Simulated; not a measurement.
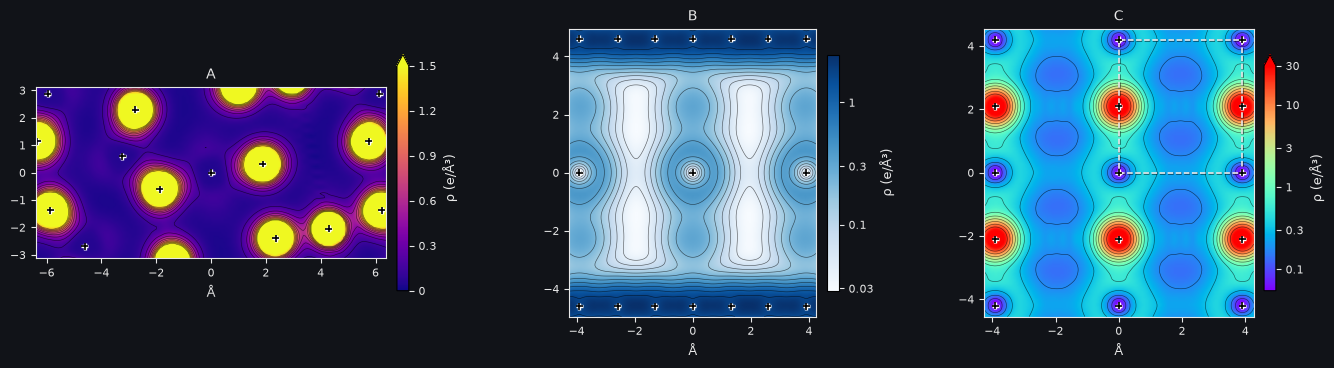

The valence electron density of 3 systems, each on a plane through atoms (crosses mark nuclei in the plane).

These are results of DFT PBE, scalar-relativistic, plane waves, PAW, not measurements.

System 1: Al$_{3}$GaO$_{6}$, the (010) plane of the conventional cell. Space group Cm; a structure generated by program, which may or may not match a known phase.

```
Al Ga O
1.0
    12.09454    0.00000    0.00129
     0.00000    2.98260    0.00000
    -1.35450    0.00000    5.55723
Al Ga O
6 2 12
Cartesian
  3.2231 0.0000 3.8131
  9.2704 1.4913 3.8138
  4.6594 1.4913 1.1280
  10.7067 0.0000 1.1287
  -0.0175 0.0000 4.4024
  6.0298 1.4913 4.4031
  1.4710 1.4913 1.7571
  7.5183 0.0000 1.7577
  -0.9422 1.4913 4.1257
  5.1051 0.0000 4.1264
  5.5780 0.0000 1.4148
  11.6253 1.4913 1.4155
  3.3986 1.4913 2.4362
  9.4459 0.0000 2.4369
  1.3443 0.0000 3.2075
  7.3915 1.4913 3.2081
  1.8151 0.0000 0.5532
  7.8624 1.4913 0.5538
  2.9341 1.4913 4.9512
  8.9814 0.0000 4.9519
```

System 2: SiNi$_{3}$, the (100) plane of the conventional cell. Space group P-6m2; a structure generated by program, which may or may not match a known phase; computed without spin polarisation.

```
Si Ni
1.0
     3.90856    0.00000    0.00000
    -1.95428    3.38491    0.00000
     0.00000    0.00000    4.20145
Si Ni
1 3
Direct
  0.00000 0.00000 0.00000
  0.66667 0.33333 0.00000
  0.00000 0.00000 0.50000
  0.33333 0.66667 0.50000
```

System 3: SiC, the (110) plane of the conventional cell. Space group P6/mmm; a structure generated by program, which may or may not match a known phase.

```xyz
6
Lattice="5.3216 0.0000 0.0000 -2.6608 4.6087 0.0000 0.0000 0.0000 3.9083" Properties=species:S:1:pos:R:3 pbc="T T T"
Si    2.6608    0.0000    1.9542
Si   -1.3304    2.3043    1.9542
Si    1.3304    2.3043    1.9542
C     0.0000    0.0000    1.9542
C     0.0000    0.0000    3.2729
C     0.0000    0.0000    0.6354
```

Match each panel to its system.

Panel A is system 1, Al$_{3}$GaO$_{6}$: the plane holds Al, Ga and O. Al–O (1.77 Å): ρ at the midpoint is about 0.77 e/Å³. Panel B is system 3, SiC: the plane holds Si and C. C–C (1.27 Å): the density is about 2.5 e/Å³ at the midpoint. Panel C is system 2, SiNi$_{3}$: the plane holds Si and Ni. Si–Ni (2.10 Å): ρ is about 0.63 e/Å³ halfway.

Wall time of the runs: PBE single point (10 atoms), 68 s on 4 threads; PBE cell relaxation (2 runs, 4 to 6 atoms), 56 s to 1.9 min each on one thread. They ran on Arm Neoverse V1 or Arm Neoverse V2. Launch command of the longest: `dft run input.yaml --threads 1 --pin off --max-ram 2560MiB --backend cpu --events-out ev --progress --plain --runs-dir out`. The times give a sense of scale, and aren't a controlled comparison. The hosts were shared, so the times are rough. The program was a development build.
